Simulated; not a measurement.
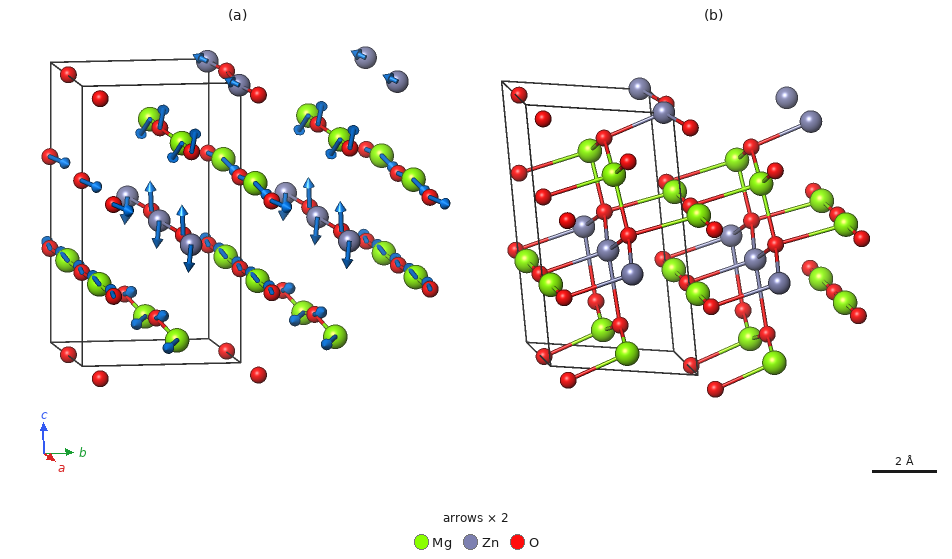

The structure of solid Mg₂ZnO₃ (a generated structure, set up in P1) (coarse preliminary run) before (left) and after (right) a relaxation, at one scale. The blue arrows give the displacements (the part carried along by the change of the cell is left out), magnified 2 times.

Style: ball-and-stick. Shown: the cell of the calculation, repeated 2 × 2 × 1 with one cell outlined, slightly off an axis.

All numbers below come from DFT PBE, scalar-relativistic, plane waves, PAW. (plane-wave cutoff 420 eV; k-point mesh 6 × 4 × 4; occupations gaussian; smearing width 0.2 eV; no spin polarisation; cell and atoms relaxed; force threshold 0.025 eV/Å; at most 60 steps)

Question: Summarise the run.

Answer: The run was cut off at its time limit before the relaxation converged, so the last structure is only a point on the way. Over 5 geometry steps the energy falls by 510 meV per atom. The largest force component goes from 6.1 to 2 eV/Å. The pressure goes from 0.98 to −0.49 GPa. The largest move relative to the cell is that of a Mg atom, 0.74 Å along [3 −1 0]. Largest moves by element: Mg 0.74 Å, O 0.71 Å, Zn 0.45 Å. The drawn cell changes as follows: a unchanged at 3.651 Å, b 5.173 → 4.964 Å (−4.0 %), c 9.004 → 8.504 Å (−5.6 %), α 92.2° → 103.2°, β 90.0° → 89.0°, γ 90.0° → 98.0°; the volume changes by −12.6 %. Some distances before and after: Mg–O 3.550 → 2.334 Å, Mg–O 2.929 → 1.969 Å, O–Zn 2.834 → 2.047 Å, Mg–O 3.118 → 2.337 Å. New near contacts form: Mg–O (2.74 → 2.03 Å), Mg–O (2.80 → 2.30 Å), Mg–O (2.93 → 1.97 Å), Mg–O (3.12 → 2.34 Å). Among the angles between lasting bonds that change: O–Zn–O 162.9° → 127.9°, Zn–O–Zn 162.9° → 127.9°, O–Mg–O 164.1° → 133.4°. The space group stays P1 (No. 1). Cost: 9.7 min on 1 thread of Intel(R) Xeon(R) Processor @ 2.70GHz, with other jobs on the host, peak memory 0.67 GiB.
